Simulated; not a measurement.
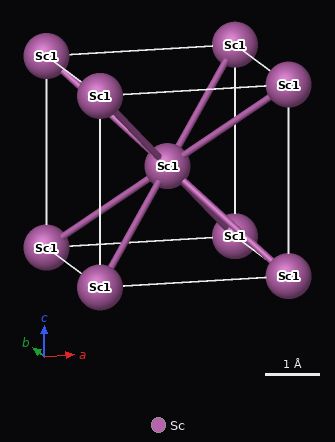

The input geometry (ball-and-stick view of the cell 2 times as large as that of the calculation, set on its symmetry axes, seen slightly off an axis; atoms are numbered from 1 in the order of the input). Near neighbours in the crystal (not all of them lie inside the picture): Sc has 8 Sc at 3.18 Å.

Band-structure calculation, with input and output: Sc

- system: Sc (Im-3m, 1 atom in the cell)
- method: DFT, PBE, all-electron LAPW, scalar-relativistic, no spin polarisation

Figures and captions count atoms from 1; the log counts them from 0 in places.

## Output
```
Sc: projections on atomic orbitals take those of the free atom 1s2 2s2 2p6 3s2 3p6 3d1 4s2, of charge +0.00 (hamiltonian.pseudopotentials.projection_atoms)
LAPW: plane waves up to 6.760 Å⁻¹, error target 1.0e-3 eV per atom; small_component_spin mean_spin; Sc in spheres of 1.592 Å, 11 of its electrons in bands, Dirac shells [] (how accurate: hamiltonian.pseudopotentials.lapw.basis_error, Limitations)
Engine: dft, x86_64-unknown-linux-gnu
Pseudopotentials: kind: all_electron
Pseudopotential: Sc, LAPW, valence charge 11, lapw/all_electron/scalar/gaussian/Sc, Koelling and Harmon's equation, gaussian nucleus
Functional definition: PBE
  parameter kappa = 0.804
  parameter beta = 0.06672455060314922
  exchange = pbe_x(kappa = kappa, mu = beta*pi^2/3)
  correlation = pbe_c(beta = beta)
Crystal: 1 atoms, lattice volume = 24.866 Å³
Basis set: ecut = 174.09128928260748 eV, 135 PW (Γ), exchange–correlation at level 2
Bands: 10, of which v1, the nominal top of the filled ones, is band 6 counted from 1 (5 counted from 0)
Symmetry: 48 space group operations
Space group: Im-3m (ITA 229), of the structure as read, at distance tolerance 2.9e-5 Å
k-points: 84 of 2197
Non-local potential: Sc, projectors of the file, none
Initial density: superposition of atomic densities (chi_scale 0.1, normalization cell)
Initial wavefunctions: plane waves of lowest kinetic energy (no species holds an atomic orbital)
Functional: x = pbe(κ = 0.804, μ = 0.2195149727645171), c = pbe(β = 0.06672455060314922)
iter 1 solved again at ethr=5.28e-4 eV; its pass at ethr=1.00e-1 eV (dr2=5.81e-2 eV) is discarded
SCF iter   1: F=—  HF=-20795.518080 eV  |F-HF|=—  |Δ(HF+E_count)|=         —  Δρ=1.53e-2  dr2=5.83e-2  ethr=5.28e-4  ⟨swp⟩=2.8  Hψ=6202  notcnv=0
preconditioner: auto → none  [metal: Δε(μ)=0.016 eV  Ē_g=4.058 eV  σ=0.050 eV  W_gap=0.08  n_scr=0 (ndim 8)  ℏωp=12.9 eV  f_vac=0.000  D(μ)=2.51/eV (n_scr^D=42)]
iter 2 solved again at ethr=3.39e-5 eV; its pass at ethr=5.28e-4 eV (dr2=3.73e-3 eV) is discarded
SCF iter   2: F=—  HF=-20795.460340 eV  |F-HF|=—  |Δ(HF+E_count)|=   5.77e-2  Δρ=3.96e-3  dr2=3.72e-3  ethr=3.39e-5  ⟨swp⟩=2.0  Hψ=4467  notcnv=0
SCF iter   3: F=—  HF=-20795.459349 eV  |F-HF|=—  |Δ(HF+E_count)|=   9.91e-4  Δρ=2.54e-3  dr2=1.57e-3  ethr=3.38e-5  ⟨swp⟩=2.0  Hψ=2448  notcnv=0
SCF iter   4: F=—  HF=-20795.459623 eV  |F-HF|=—  |Δ(HF+E_count)|=   2.74e-4  Δρ=8.71e-5  dr2=1.22e-6  ethr=1.43e-5  ⟨swp⟩=2.0  Hψ=2447  notcnv=0
SCF iter   5: F=—  HF=-20795.459623 eV  |F-HF|=—  |Δ(HF+E_count)|=   2.40e-7  Δρ=1.61e-5  dr2=6.38e-8  ethr=1.11e-8  ⟨swp⟩=3.0  Hψ=2616  notcnv=0
SCF iter   6: F=-20795.459623 eV  HF=-20795.459623 eV  |F-HF|=1.09e-11  |Δ(HF+E_count)|=   1.40e-7  Δρ=7.06e-7  dr2=6.30e-11  ethr=5.80e-10  ⟨swp⟩=2.0  Hψ=2448  notcnv=0
SCF 1 converged in 6 iterations: F = -20795.459623 eV  dr2 = 6.30e-11
NSCF: frozen V_eff on 57 k-points
SCF converged after 6 iterations
Free energy (F): -20795.459623 eV
Harris-Foulkes:  -20795.459623 eV  (|F-HF|=1.09e-11)
Internal energy: -20795.438373 eV  (E = F + TS)
E sigma→0 (E₀):  -20795.448998 eV
Entropy (-TS):   -0.021250 eV (-21.250 meV/atom)
Fermi energy:    9.576444 eV
--- Per-component energies (eV) ---
  E_band       = -167.065323
  E_kinetic    = 20976.585419
  E_xc         = -1063.312123
  E_electrostatic = -40708.711669  (all electrons and nuclei)
  E_smearing   = -0.021250  (= −TS)
  E_closure    = 0.000000  (closes the sum)
  E_atoms      = -20790.993794  (free atoms, spherical and without spin; not in F)
  Σ components = -20795.459623   (vs F -20795.459623, Δ=0.00e0)
  Basis errors (estimates in eV, not in F): energy 8.8e-5 per atom: plane waves 7.1e-5 (3.7e-5 summed), levels above the bands 2.7e-56, relativity 8.3e-9, radial functions 1.7e-5, core shells 8.1e-9; eigenvalues (radial functions only) 7.8e-7; not estimated: angular momenta, meshes, grids; target (lapw.basis_error) 1.0e-3; muffin-tin radii Sc 1.592 Å
--- Forces (eV/Å), atoms counted from 1 ---
  atom   1  Sc    -0.00000000     0.00000000     0.00000000
  max |Σ_I F_I| component: 3.45e-31 eV/Å
--- Stress (GPa, compression-positive) ---
       -0.000770       0.000000       0.000000
        0.000000      -0.000770       0.000000
        0.000000       0.000000      -0.000770
  P = ⅓ Tr σ = -0.0008 GPa (-0.008 kbar)
--- Band table (eV; the first three rows and the last of 84) ---
  k-point 0: bands = ["-40.0428", "-18.4505", "-18.4505", "-18.4505", "4.3613", "11.0138", "11.0138", "11.0138", "12.4035", "12.4035"]
  k-point 1: bands = ["-40.0393", "-18.4730", "-18.4576", "-18.4505", "4.5178", "10.9362", "10.9829", "11.1286", "12.3148", "12.4078"]
  k-point 2: bands = ["-40.0297", "-18.5351", "-18.4773", "-18.4507", "4.9715", "10.7301", "10.8309", "11.4621", "12.1703", "12.4269"]
  k-point 83: bands = ["-39.9392", "-18.7172", "-18.7131", "-18.7131", "8.3936", "8.4169", "13.1820", "13.1820", "13.3551", "15.3905"]
--- Löwdin populations: 1 site ---
  site symbol       q [e]
     0     Sc     20.8547
  spilling = 0.006919 (of n_electrons = 21.000000)
```

## File dos.tsv
```
# E-E_F[eV]	g_bin_mean(E)[states/eV]	N(E)
# format = dft-dos/2
# fermi_ev = 9.576444
# fermi_mp_grid = 13 13 13
# fermi_mp_shift = 0 0 0
# tetrahedron_fermi_ev = 9.584366
# g_bin_mean(E): the states in a bin one row spacing wide, centred on E, divided by that spacing. States that the method places at a single energy (under output.dos.method: tetrahedron, those of a tetrahedron whose four corners have one energy) are counted whole in the row whose bin holds that energy (on the edge of two bins, in the lower row). The sum of g_bin_mean over a run of rows, times the row spacing, is the number of states from half a spacing under the first of them to half a spacing over the last (a plain sum, not the trapezoid rule).
-14.000000	0.000000e0	8.000000e0
-13.800000	0.000000e0	8.000000e0
-13.600000	0.000000e0	8.000000e0
-13.400000	0.000000e0	8.000000e0
-13.200000	0.000000e0	8.000000e0
-13.000000	0.000000e0	8.000000e0
-12.800000	0.000000e0	8.000000e0
-12.600000	0.000000e0	8.000000e0
-12.400000	0.000000e0	8.000000e0
-12.200000	0.000000e0	8.000000e0
-12.000000	0.000000e0	8.000000e0
-11.800000	0.000000e0	8.000000e0
-11.600000	0.000000e0	8.000000e0
-11.400000	0.000000e0	8.000000e0
-11.200000	0.000000e0	8.000000e0
-11.000000	0.000000e0	8.000000e0
-10.800000	0.000000e0	8.000000e0
-10.600000	0.000000e0	8.000000e0
-10.400000	0.000000e0	8.000000e0
-10.200000	0.000000e0	8.000000e0
-10.000000	0.000000e0	8.000000e0
-9.800000	0.000000e0	8.000000e0
-9.600000	0.000000e0	8.000000e0
-9.400000	0.000000e0	8.000000e0
-9.200000	0.000000e0	8.000000e0
-9.000000	0.000000e0	8.000000e0
-8.800000	0.000000e0	8.000000e0
-8.600000	0.000000e0	8.000000e0
-8.400000	0.000000e0	8.000000e0
-8.200000	0.000000e0	8.000000e0
-8.000000	0.000000e0	8.000000e0
-7.800000	0.000000e0	8.000000e0
-7.600000	0.000000e0	8.000000e0
-7.400000	0.000000e0	8.000000e0
-7.200000	0.000000e0	8.000000e0
-7.000000	0.000000e0	8.000000e0
-6.800000	0.000000e0	8.000000e0
-6.600000	0.000000e0	8.000000e0
-6.400000	0.000000e0	8.000000e0
-6.200000	0.000000e0	8.000000e0
-6.000000	0.000000e0	8.000000e0
-5.800000	0.000000e0	8.000000e0
-5.600000	0.000000e0	8.000000e0
-5.400000	0.000000e0	8.000000e0
-5.200000	6.055376e-3	8.000003e0
-5.000000	5.355430e-2	8.005972e0
-4.800000	8.346194e-2	8.019469e0
-4.600000	1.052546e-1	8.038688e0
-4.400000	1.268162e-1	8.061705e0
-4.200000	1.488922e-1	8.089529e0
-4.000000	1.669383e-1	8.121009e0
-3.800000	1.887072e-1	8.156475e0
-3.600000	2.119192e-1	8.196607e0
-3.400000	2.333405e-1	8.241073e0
-3.200000	2.595324e-1	8.290234e0
-3.000000	2.888241e-1	8.345014e0
-2.800000	3.207710e-1	8.405890e0
-2.600000	3.613842e-1	8.473839e0
-2.400000	4.115387e-1	8.550848e0
-2.200000	4.724256e-1	8.638939e0
-2.000000	5.677218e-1	8.741467e0
-1.800000	7.898653e-1	8.872344e0
-1.600000	8.853801e-1	9.047875e0
-1.400000	8.953050e-1	9.225418e0
-1.200000	1.072667e0	9.409154e0
-1.000000	1.428313e0	9.678697e0
-0.800000	9.930462e-1	9.925693e0
-0.600000	7.906742e-1	1.009778e1
-0.400000	7.422388e-1	1.024228e1
-0.200000	1.980800e0	1.044466e1
0.000000	2.699299e0	1.097823e1
0.200000	2.990936e0	1.153816e1
0.400000	2.705839e0	1.214741e1
0.600000	2.046262e0	1.261000e1
0.800000	1.717514e0	1.298485e1
1.000000	1.474307e0	1.329930e1
1.200000	1.258555e0	1.357229e1
1.400000	6.279188e-1	1.378156e1
1.600000	3.776365e-1	1.385555e1
1.800000	6.456007e-1	1.395365e1
2.000000	1.115460e0	1.411671e1
2.200000	1.717323e0	1.441106e1
2.400000	2.050251e0	1.478808e1
2.600000	2.758738e0	1.526707e1
2.800000	3.120543e0	1.586670e1
3.000000	3.450917e0	1.649282e1
3.200000	5.220513e0	1.762984e1
3.400000	2.013554e0	1.813141e1
3.600000	1.462078e0	1.846454e1
3.800000	1.117677e0	1.874311e1
4.000000	8.532533e-1	1.890517e1
4.200000	8.533226e-1	1.909362e1
4.400000	7.168095e-1	1.924589e1
4.600000	6.360403e-1	1.938134e1
4.800000	5.739934e-1	1.950219e1
5.000000	5.101771e-1	1.961045e1
5.200000	4.515924e-1	1.970660e1
5.400000	4.004101e-1	1.979159e1
5.600000	3.358661e-1	1.986531e1
5.800000	2.645930e-1	1.993032e1
6.000000	1.294092e-1	1.996528e1
6.200000	8.317145e-2	1.998448e1
6.400000	3.495824e-2	1.999955e1
6.600000	5.313584e-5	2.000000e1
6.800000	0.000000e0	2.000000e1
7.000000	0.000000e0	2.000000e1
7.200000	0.000000e0	2.000000e1
7.400000	0.000000e0	2.000000e1
7.600000	0.000000e0	2.000000e1
7.800000	0.000000e0	2.000000e1
8.000000	0.000000e0	2.000000e1
```

## File populations.tsv
```
# site	symbol	l	j	q
# orbitals = lowdin
# n_electrons = 21.000000
# spilling = 0.006919
# projection_atom_Sc: 1s2 2s2 2p6 3s2 3p6 3d1 4s2
0	Sc	0_1S	-	1.999982
0	Sc	0_2S	-	1.998931
0	Sc	0_3S	-	1.971012
0	Sc	0_4S	-	0.955687
0	Sc	1_2P	-	5.999981
0	Sc	1_3P	-	5.989820
0	Sc	2_3D	-	1.939297
```

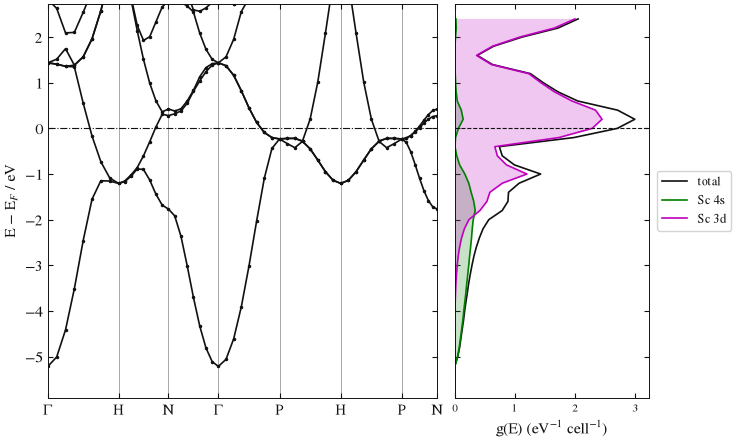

Band structure along Γ–H–N–Γ–P–H–P–N and density of states (projected on atomic shells), with energies from the Fermi level. Bands cross the Fermi level: a metal at this level of theory.

This output came from the following input.

## The input
```yaml
crystal:
  lattice:
    - [-1.8387250818, 1.8387250818, 1.8387250818]
    - [1.8387250818, -1.8387250818, 1.8387250818]
    - [1.8387250818, 1.8387250818, -1.8387250818]
  atoms:
    - { symbol: Sc, position: [0.0, 0.0, 0.0] }
kpoints:
  mp_grid: { grid: [13, 13, 13] }
  band_path:
    path:
      - [0.0, 0.0, 0.0]
      - [0.5, -0.5, 0.5]
      - [0.0, 0.0, 0.5]
      - [0.0, 0.0, 0.0]
      - [0.25, 0.25, 0.25]
      - [0.5, -0.5, 0.5]
      - [0.25, 0.25, 0.25]
      - [0.0, 0.0, 0.5]
    npoints: 8
scf:
  occupations: { method: fermi_dirac, width: 0.05 }
hamiltonian:
  xc: pbe
  pseudopotentials: { kind: all_electron, lapw: { basis_error: 0.001 } }
output:
  forces: true
  stress: true
  eigenvalues: true
  populations: true
  dos: { projected: true, de: 0.2, e_range: [-14, 8] }
```

Run as:
```bash
dft run input.yaml --threads 1 --pin off --max-ram 2048MiB --backend cpu --events-out ev --progress --plain --runs-dir out
```

## Key numbers

```tsv
quantity	value
outcome	converged
space group (tolerance 0.01 Å)	Im-3m (229)
electrons in bands	11
free energy	−20795.4596 eV
Fermi energy	9.576 eV
pressure	0.00 GPa
electronic character	metal
largest force (length of the vector)	under 0.001 eV/Å
hardware	1 thread of an x86-64 CPU, shared host
wall time	4.4 s
peak memory	0.28 GiB
```
